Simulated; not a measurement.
# Phonon calculation of BeS (part 1 of 2)

The run: phonon calculation of BeS (Pbam, 16 atoms in the cell). Method and program: DFT PBE, scalar-relativistic, plane waves, PAW, no spin polarisation.

The structure was made by a generator, so it may or may not be a known phase. Figures and captions count atoms from 1; the log counts them from 0 in places.

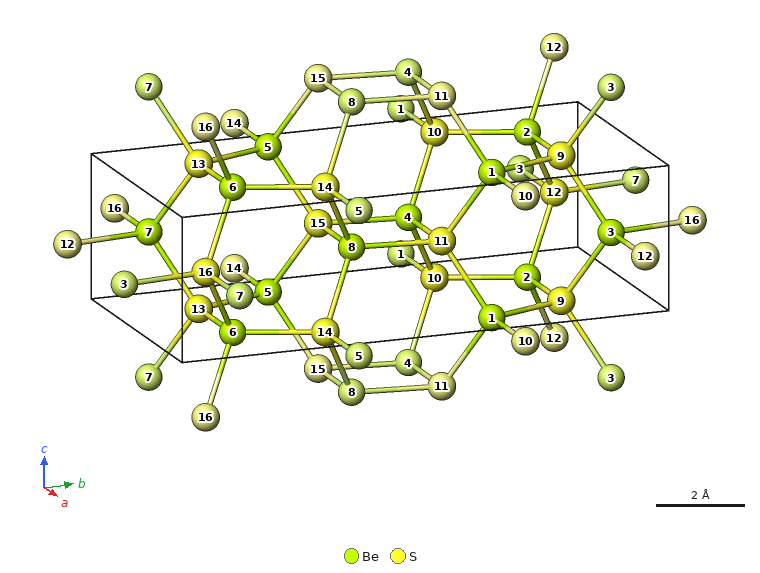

**Figure 1.** The structure (ball-and-stick view of the cell of the calculation, seen slightly off an axis; neighbours outside the cell are drawn fainter; atoms are numbered from 1 in the order of the input). Near neighbours in the crystal (not all of them lie inside the picture): Be has 4 S at 2.10 to 2.13 Å; S has 4 Be at 2.10 to 2.13 Å.

## The input
```yaml
crystal:
  lattice:
    - [5.7318193941, 0.0, 0.0]
    - [0.0, 11.9584739779, 0.0]
    - [0.0, 0.0, 3.4542154042]
  atoms:
    - { symbol: Be, position: [0.8368599325, 0.666875255, 0.0] }
    - { symbol: Be, position: [0.3368599325, 0.833124745, 0.0] }
    - { symbol: Be, position: [0.838933921, 0.911530485, 0.5] }
    - { symbol: Be, position: [0.338933921, 0.588469515, 0.5] }
    - { symbol: Be, position: [0.1631400675, 0.333124745, 0.0] }
    - { symbol: Be, position: [0.6631400675, 0.166875255, 0.0] }
    - { symbol: Be, position: [0.161066079, 0.088469515, 0.5] }
    - { symbol: Be, position: [0.661066079, 0.411530485, 0.5] }
    - { symbol: S, position: [0.7082587176, 0.8333744041, 0.0] }
    - { symbol: S, position: [0.2082587176, 0.6666255959, 0.0] }
    - { symbol: S, position: [0.7101212223, 0.5877578952, 0.5] }
    - { symbol: S, position: [0.2101212223, 0.9122421048, 0.5] }
    - { symbol: S, position: [0.2917412824, 0.1666255959, 0.0] }
    - { symbol: S, position: [0.7917412824, 0.3333744041, 0.0] }
    - { symbol: S, position: [0.2898787777, 0.4122421048, 0.5] }
    - { symbol: S, position: [0.7898787777, 0.0877578952, 0.5] }
basis:
  ecutwfc: 420
kpoints:
  mp_grid: { grid: [4, 2, 8] }
hamiltonian:
  xc: pbe
scf:
  occupations: { method: fixed }
output:
  eigenvalues: true
phonons:
  method: dfpt
  dielectric: true
  rigid_motions: translations
  qmesh: [1, 1, 2]
  temperatures: { t_max: 1000, t_step: 100 }
  qpath:
    path:
      - [[0.0, 0.0, 0.0], [0.5, 0.0, 0.0], [0.5, 0.5, 0.0], [0.0, 0.5, 0.0], [0.0, 0.0, 0.0], [0.0, 0.0, 0.5], [0.5, 0.0, 0.5], [0.5, 0.5, 0.5], [0.0, 0.5, 0.5], [0.0, 0.0, 0.5]]
      - [[0.5, 0.0, 0.0], [0.5, 0.0, 0.5]]
      - [[0.0, 0.5, 0.0], [0.0, 0.5, 0.5]]
      - [[0.5, 0.5, 0.0], [0.5, 0.5, 0.5]]
    npoints: 8
```

Run as:
```bash
dft run input.yaml --threads 1 --pin off --max-ram 2560MiB --backend cpu --events-out ev --progress --plain --runs-dir out
```

## Output
```
Warning: phonons: the dynamical matrix that this run interpolates holds no multipole term above the dipole-dipole one, and a site of this crystal is no centre of inversion, so its interpolated transverse optical and acoustic branches and sound speeds can stay off near Gamma, and the density of states and the thermodynamics with them. What a run solves at a wave vector of phonons.qpoints, Gamma apart, where the deck admits one, is free of this, and under fd what a larger phonons.supercell samples
Engine: dft, x86_64-unknown-linux-gnu
Pseudopotentials: kind: paw
Pseudopotential: Be, paw, valence charge 2, recommended cutoff 420 eV (normal), Be.paw
Pseudopotential: S, paw, valence charge 6, recommended cutoff 420 eV (normal), S.paw
Functional definition: PBE
  parameter kappa = 0.804
  parameter beta = 0.06672455060314922
  exchange = pbe_x(kappa = kappa, mu = beta*pi^2/3)
  correlation = pbe_c(beta = beta)
Crystal: 16 atoms, lattice volume = 236.765 Å³
Basis set: ecut = 420 eV, 4575 PW (Γ), exchange–correlation on 80×160×48 points (8 copies of the dense FFT grid, shifted against one another)
Bands: 48, of which v1, the nominal top of the filled ones, is band 32 counted from 1 (31 counted from 0)
Symmetry: 8 space group operations
k-points: 36 of 64 (irreducible under 1 space group operation, time reversal used)
Non-local potential: Be, projectors of the file, l = 0: 2, l = 1: 2, l = 2: 1
Non-local potential: S, projectors of the file, l = 0: 2, l = 1: 2, l = 2: 2
PAW form: soft (Blöchl's): semilocal exchange-correlation on the pseudo side does not see the compensation charge
PAW one-centre angular grid: Be, 110 points (default); XC on 64 Gauss nodes
PAW one-centre angular grid: S, 110 points (default); XC on 64 Gauss nodes
Initial density: superposition of atomic densities (neutral atoms: chi_scale 0, normalization atom), corrected by the library's trained network
Initial wavefunctions: pseudopotential atomic-orbital guess
Functional: x = pbe(κ = 0.804, μ = 0.2195149727645171), c = pbe(β = 0.06672455060314922)
SCF iter   1: F=—  HF=-7975.182993 eV  |F-HF|=—  |Δ(HF+E_count)|=         —  Δρ=1.02e-3  dr2=2.64e-3  ethr=1.77e-3  ⟨swp⟩=5.6  Hψ=7114  notcnv=0  defer=457
preconditioner: auto → Resta (q_TF=auto, 2.194 Å⁻¹)  ε∞=4.0  [insulator: Δε(μ)=3.719 eV  Ē_g=11.107 eV  n_scr=46 (ndim 8)  ℏωp=19.3 eV  f_vac=0.000  ε∞_Penn≈4.0]
SCF iter   2: F=—  HF=-7975.179553 eV  |F-HF|=—  |Δ(HF+E_count)|=   3.44e-3  Δρ=5.64e-4  dr2=7.20e-4  ethr=4.12e-6  ⟨swp⟩=2.9  Hψ=3458  notcnv=0  defer=504
SCF iter   3: F=—  HF=-7975.179986 eV  |F-HF|=—  |Δ(HF+E_count)|=   4.32e-4  Δρ=1.48e-4  dr2=5.88e-5  ethr=1.12e-6  ⟨swp⟩=2.0  Hψ=2372  notcnv=0  defer=504
SCF iter   4: F=—  HF=-7975.179982 eV  |F-HF|=—  |Δ(HF+E_count)|=   3.70e-6  Δρ=5.43e-5  dr2=8.01e-6  ethr=9.19e-8  ⟨swp⟩=2.9  Hψ=2867  notcnv=0  defer=455
SCF iter   5: F=—  HF=-7975.179989 eV  |F-HF|=—  |Δ(HF+E_count)|=   7.11e-6  Δρ=8.81e-6  dr2=2.19e-7  ethr=1.25e-8  ⟨swp⟩=2.4  Hψ=2456  notcnv=0  defer=423
SCF iter   6: F=—  HF=-7975.179977 eV  |F-HF|=—  |Δ(HF+E_count)|=   1.27e-5  Δρ=2.31e-6  dr2=1.72e-8  ethr=3.42e-10  ⟨swp⟩=2.0  Hψ=2640  notcnv=0  defer=404
SCF iter   7: F=—  HF=-7975.179977 eV  |F-HF|=—  |Δ(HF+E_count)|=   1.94e-8  Δρ=7.18e-7  dr2=1.41e-9  ethr=2.69e-11  ⟨swp⟩=2.0  Hψ=2516  notcnv=0  defer=404
SCF iter   8: F=-7975.179977 eV  HF=-7975.179977 eV  |F-HF|=2.91e-11  |Δ(HF+E_count)|=  6.65e-10  Δρ=1.50e-7  dr2=7.48e-11  ethr=1.00e-12  ⟨swp⟩=16.0  Hψ=14162  notcnv=0
SCF 1 converged in 8 iterations: F = -7975.179977 eV  dr2 = 7.48e-11
  greatest PAW one-centre occupation: 0.849 electrons in one spin orbital (limit 2), on the S atom at site 15 (counted from 0), in its partial waves of l = 0
DFPT response loops at Γ: preconditioner auto → Resta (q_TF=auto, 2.194 Å⁻¹)  ε∞=4.0 (no band partly filled); β = 1.00, the filter's whole step (`scf.mixing.beta` (0.50) is not read by the response loops at its default; to damp them type it under 1.00, their step now; it binds the ground state too); Broyden in place of MSR1
the run's response loops start from zero, take more passes and end by a threshold: the memory limit or budget leaves too little room for the subspace of the ground state's own states beside the solves, or none could be made (phonons.method)
── the response to a field inside a basis, on 4×2×8 k-points: an SCF that follows is theirs, and a resumed run solves both again ──
Bands: 33, of which v1, the nominal top of the filled ones, is band 32 counted from 1 (31 counted from 0)
k-points: 8 of 64
Initial density: handed on by an earlier stage of this run
Initial wavefunctions: pseudopotential atomic-orbital guess (no wavefunctions were taken with the density)
Eigensolver: Dense (8 Hₖ)
SCF iter   1: F=—  HF=-7974.903957 eV  |F-HF|=—  |Δ(HF+E_count)|=         —  Δρ=4.34e-4  dr2=1.32e-4  ethr=1.00e-1
preconditioner: auto → Resta (q_TF=auto, 2.194 Å⁻¹)  ε∞=5.3  [insulator: Δε(μ)=4.014 eV  Ē_g=9.358 eV  n_scr=46 (ndim 8)  ℏωp=19.3 eV  f_vac=0.000  ε∞_Penn≈5.3]
SCF iter   2: F=—  HF=-7974.904058 eV  |F-HF|=—  |Δ(HF+E_count)|=   1.01e-4  Δρ=2.35e-4  dr2=4.14e-5  ethr=2.07e-7
SCF iter   3: F=—  HF=-7974.904104 eV  |F-HF|=—  |Δ(HF+E_count)|=   4.58e-5  Δρ=2.07e-5  dr2=7.90e-7  ethr=6.47e-8
SCF iter   4: F=-7974.904105 eV  HF=-7974.904105 eV  |F-HF|=9.31e-8  |Δ(HF+E_count)|=   4.81e-7  Δρ=4.93e-6  dr2=5.71e-8  ethr=1.23e-9
SCF 1 converged in 4 iterations: F = -7974.904105 eV  dr2 = 5.71e-8
  greatest PAW one-centre occupation: 0.848 electrons in one spin orbital (limit 2), on the S atom at site 15 (counted from 0), in its partial waves of l = 0
DFPT response loops at Γ: preconditioner auto → Resta (q_TF=auto, 2.194 Å⁻¹)  ε∞=3.9 (no band partly filled); β = 1.00, the filter's whole step (`scf.mixing.beta` (0.50) is not read by the response loops at its default; to damp them type it under 1.00, their step now; it binds the ground state too); Broyden in place of MSR1
WARN: field response: ε∞ stands inside a basis, on 4×2×8 points; the force constants stand on the 4×2×8 k-mesh, whose period is 12.91 times the interband length at k = (0.0000, 0.0000, 0.0000), direct gap 4.058 eV, under 14: take them and everything formed from them as unconverged, and compare with a denser kpoints.mp_grid
NSCF: frozen V_eff on 30 k-points
NSCF: frozen V_eff on 60 k-points
DFPT response loops at q = (0, 0, -0.5) (fractional): preconditioner auto → Resta (q_TF=auto, 2.194 Å⁻¹)  ε∞=4.0 (no band partly filled); β = 1.00, the filter's whole step (`scf.mixing.beta` (0.50) is not read by the response loops at its default; to damp them type it under 1.00, their step now; it binds the ground state too); Broyden in place of MSR1
SCF converged after 8 iterations
Free energy (F): -7975.179977 eV
Harris-Foulkes:  -7975.179977 eV  (|F-HF|=2.91e-11)
Internal energy: -7975.179977 eV  (E = F + TS)
E sigma→0 (E₀):  -7975.179977 eV
Fermi energy:    4.974192 eV
--- Per-component energies (eV) ---
  E_band       = -9.736772
  E_kinetic    = 1022.075582
  E_local      = -991.015041  (includes V_loc(G=0)·N_el)
  E_nonlocal   = 261.712401
  E_hartree    = 308.450890
  E_xc         = -936.690656
  E_vxc        = -868.284997  (∫ρ·V_xc dr)
  E_paw        = -5279.272092  (= ΣΔE_a)
  E_vpaw       = -51.126490  (= ΣTr[D̂ρ^β])
  E_aug_tail   = 0.000010  (compensation charges beyond the density's cutoff)
  E_ewald      = -2360.441071
  E_smearing   = -0.000000  (= −TS)
  E_closure    = -0.000000  (closes the sum)
  Σ components = -7975.179977   (vs F -7975.179977, Δ=0.00e0)
--- Band table (eV; the first three rows and the last of 36) ---
  k-point 0: bands = ["-8.6156", "-8.0715", "-8.0080", "-7.1207", "-7.0257", "-6.8806", "-6.6571", "-6.6454", "-0.7823", "-0.4270", "-0.1103", "0.2687", "0.7744", "1.1876", "1.3177", "1.5084", "2.3238", "2.5999", "2.7048", "2.8821", "2.9778", "3.1283", "3.5270", "3.7839", "3.8408", "4.2585", "4.3052", "4.3927", "4.5834", "4.8856", "4.9216", "4.9742", "9.0317", "9.6108", "9.6350", "10.0488", "10.0735", "10.1837", "10.4739", "10.6060", "10.7285", "10.8175", "10.8285", "10.9677", "11.3640", "11.4666", "11.7455", "11.8162"]
  k-point 1: bands = ["-8.5023", "-7.9702", "-7.9126", "-7.0467", "-6.9501", "-6.8264", "-6.6423", "-6.6008", "-0.6597", "-0.3385", "0.0129", "0.4039", "0.8715", "1.2577", "1.3245", "1.5603", "1.8211", "2.0310", "2.0312", "2.8541", "3.0122", "3.1563", "3.1655", "3.2841", "3.3104", "3.8827", "3.9512", "4.1798", "4.2551", "4.4618", "4.7920", "4.8343", "9.4352", "9.7411", "9.9904", "10.3737", "10.4326", "10.4705", "10.7591", "10.8843", "10.9691", "11.1154", "11.4533", "11.4782", "11.4959", "11.7065", "11.9453", "12.0734"]
  k-point 2: bands = ["-8.1795", "-7.6907", "-7.6530", "-6.8552", "-6.7545", "-6.7021", "-6.6510", "-6.5086", "-0.3081", "-0.1294", "0.3629", "0.7770", "0.8111", "0.8202", "1.0310", "1.0708", "1.5061", "1.5144", "1.7873", "2.0259", "2.1557", "2.3379", "2.5049", "2.5898", "3.0295", "3.2933", "3.6505", "3.6976", "3.7703", "4.0357", "4.3510", "4.3949", "8.7576", "9.5647", "10.2294", "10.4559", "10.4902", "10.7727", "11.2735", "11.2909", "11.4275", "11.7236", "11.9750", "12.0286", "12.1588", "12.2525", "12.6433", "12.6610"]
  k-point 35: bands = ["-7.0818", "-7.0818", "-6.8681", "-6.8681", "-6.8573", "-6.8573", "-6.5755", "-6.5755", "-0.2887", "-0.2887", "-0.2834", "-0.2834", "-0.0376", "-0.0376", "0.0391", "0.0391", "1.6969", "1.6969", "2.3470", "2.3470", "2.4407", "2.4407", "2.6479", "2.6479", "3.1442", "3.1442", "3.2073", "3.2073", "3.3505", "3.3505", "3.8394", "3.8394", "9.4751", "9.4751", "9.5119", "9.5119", "9.8551", "9.8551", "9.9973", "9.9973", "10.8290", "10.8290", "10.9085", "10.9085", "11.1395", "11.1395", "11.6872", "11.6872"]
```

Cost: the PBE phonon run behind this needed 13 min of wall time on one thread of Intel Xeon 6975P-C (Granite Rapids), with a peak memory of 2.2 GiB. The host was shared with other jobs. The program was a development build.
